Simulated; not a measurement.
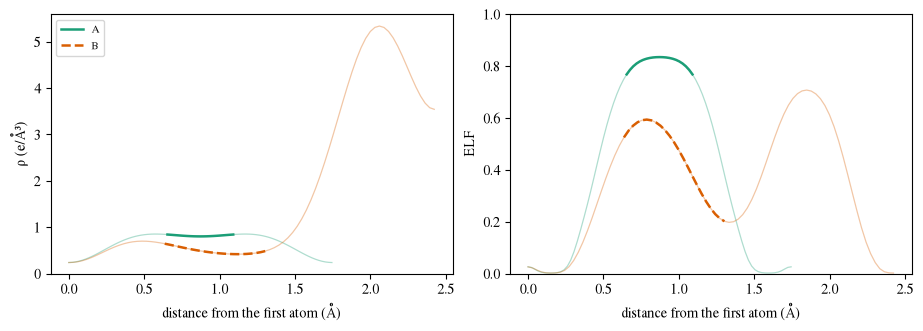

*B2W. Valence charge density (pseudo) and electron localisation function along straight lines between neighbouring atoms. Thin, pale parts lie inside the atomic spheres.*

Space group P6/mmm; started from the rutile_136 prototype, which need not be the ambient phase; changed on purpose from its base cell (the structure that the rattled rutile type (P4 2/mnm, No. 136) fell into).

Theory: DFT PBE, scalar-relativistic, plane waves, PAW.

The density is the valence pseudo-density of a PAW calculation; it isn't the true density close to the nuclei.

The calculation's input:

```
crystal:
  lattice:
    - [1.5372858912, -2.6158282907, 0.0]
    - [1.5372858912, 2.6158282907, 0.0]
    - [0.0, 0.0, 3.3017669045]
  atoms:
    - { symbol: B, position: [0.8340800997, 0.1659199003, 0.5] }
    - { symbol: B, position: [0.1659199003, 0.8340800997, 0.5] }
    - { symbol: W, position: [0.5, 0.5, 0.0] }
basis:
  ecutwfc: 420
kpoints:
  mp_grid: { grid: [18, 18, 14] }
hamiltonian:
  xc: pbe
scf:
  occupations: { method: gaussian, width: 0.1 }
output:
  forces: true
  stress: true
  eigenvalues: true
  write_density: true
  write_potential: true
  elf: true
  volumetric_format: npy
relax:
  adjacent_minimum: "off"
  f_tol: 0.01
  max_steps: 80
  cell: { stress_tol: 0.05 }
```

Launched as:

```sh
dft run input.yaml --threads 1 --pin off --max-ram 2560MiB --backend cpu --events-out ev --progress --plain --runs-dir out
```

Below, planes, directions and counts refer to the conventional cell (a = 3.02 Å, b = 3.02 Å, c = 3.36 Å, α = 90.00°, β = 90.00°, γ = 120.00°).

The fields are those of the relaxed geometry.

Which curve belongs to which contact (B–B and B–W)? The first atom named is at distance zero.

Answer. Curve A: B–B (1.74 Å): ρ is about 0.8 e/Å³ halfway; the ELF peaks at about 0.85 between the atoms. Curve B: B–W (2.42 Å): ρ is about 0.43 e/Å³ halfway; the ELF peaks at about 0.60 in the valence shell of B, 0.8 Å from its nucleus, and is about 0.25 at the midpoint (no localised pair shows between them).

The PBE cell relaxation behind this (3 atoms in its input) took 64 s on one thread of Intel Xeon Platinum 8488C (Sapphire Rapids), with a peak memory of 0.6 GiB. The host was shared, and the program was a development build.
